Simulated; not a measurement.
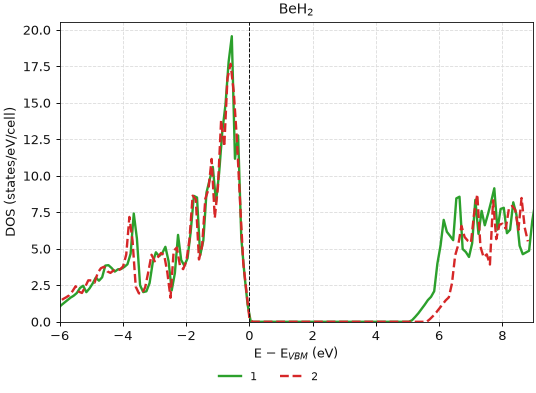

Total densities of states of BeH2, space group Ia-3 (No. 206), 24 atoms in the cell, by two methods on the same cell. Each is counted from its own valence-band top.

Which curve is which? The methods: r2SCAN, PBE.

1 is PBE; 2 is r2SCAN. PBE gives a gap of 5.10 eV and r2SCAN gives a gap of 5.62 eV.

Settings. PBE: DFT PBE, scalar-relativistic, plane waves, PAW, no spin polarisation, 6×6×6 k mesh, 420 eV cutoff, Gaussian smearing of 0.02 eV. r2SCAN: DFT r2SCAN, scalar-relativistic, plane waves, PAW, no spin polarisation, 6×6×6 k mesh, 500 eV cutoff, Gaussian smearing of 0.02 eV.

The structure is an invented one, so it need not be a known or stable phase.

Of two timed runs behind this (inputs of 24 atoms), the shorter took 32 s of wall time and the longer 51 s, on one thread of AMD EPYC 9R14 (Zen 4). The hosts were shared with other jobs. The program was a development build.
